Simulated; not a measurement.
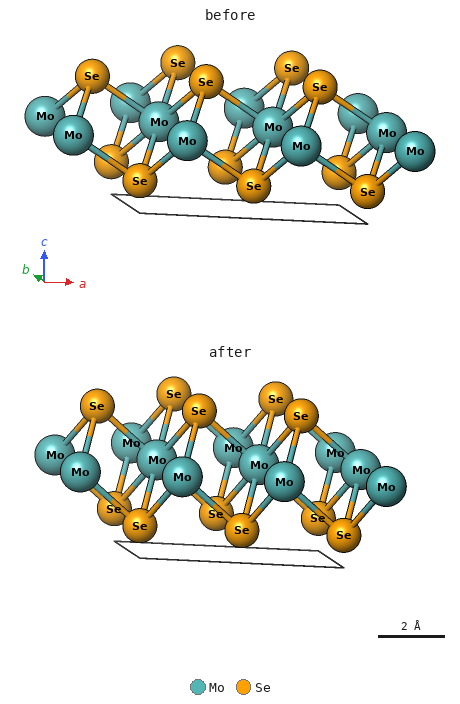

The structure of a slab of composition MoSe2 before (top) and after (bottom) a relaxation, at one scale.

A ball-and-stick model of the 2 × 1 repeat of the cell, outlined in the plane, without the vacuum, seen slightly off an axis.

The calculation used DFT PBEsol, scalar-relativistic, plane waves, PAW.

Input
```yaml
crystal:
  lattice:
    - [3.592962, 0.0, 0.0]
    - [-1.796481, 3.111596, 0.0]
    - [0.0, 0.0, 18.0]
  atoms:
    - { symbol: Mo, position: [0.33333333, 0.66666667, 0.5] }
    - { symbol: Se, position: [0.66666667, 0.33333333, 0.58221843] }
    - { symbol: Se, position: [0.0, 0.0, 0.41778157] }
  periodic: [true, true, false]
basis:
  ecutwfc: 420
kpoints:
  mp_grid: { grid: [12, 12, 1] }
hamiltonian:
  xc: pbesol
scf:
  occupations: { method: gaussian, width: 0.1 }
output:
  forces: true
  stress: true
  eigenvalues: true
relax:
  adjacent_minimum: "off"
  f_tol: 0.005
  max_steps: 80
  cell: { stress_2d_tol: 0.02 }
```

Command:
```bash
dft run input.yaml --threads 4 --pin off --max-ram 11264MiB --backend cpu --events-out ev --progress --plain --runs-dir out
```

Question: Summarise the run.

Answer: Over 5 accepted moves (6 points after the start) the energy falls by 0.574 eV per cell of the calculation. Largest force component: 0.55 eV/Å at the start, 0.00047 eV/Å at the end. At 1 point the geometry stayed and the basis and grid were re-selected for the new cell (energy shift of 1.4 meV per cell of the calculation at most each time). The largest moves, 0.24 Å, are those of Se2 and Se3. Se2 goes along the normal (+c). Mo stays in place. In the plane the drawn cell goes a 7.186 → 6.436 Å (−10.4 %), b 3.593 → 3.218 Å (−10.4 %). Near-neighbour distances that change, for instance: Se2–Se2 3.593 → 3.218 Å, Mo1–Se2 2.548 → 2.535 Å. Among the angles between lasting bonds that change: Mo1–Se2–Mo1 89.7° → 78.8°, Se2–Mo1–Se2 89.7° → 78.8°, Se2–Mo1–Se3 90.3° → 101.2°. The program noted that it reset the height of the cell.

Run time: the PBEsol cell relaxation behind this (3 atoms in its input) took 32 s (wall time) on 4 threads of Intel Xeon Platinum 8375C (Ice Lake), with a peak memory of 0.77 GiB. The host was shared, so the time is rough. The program was a development build.
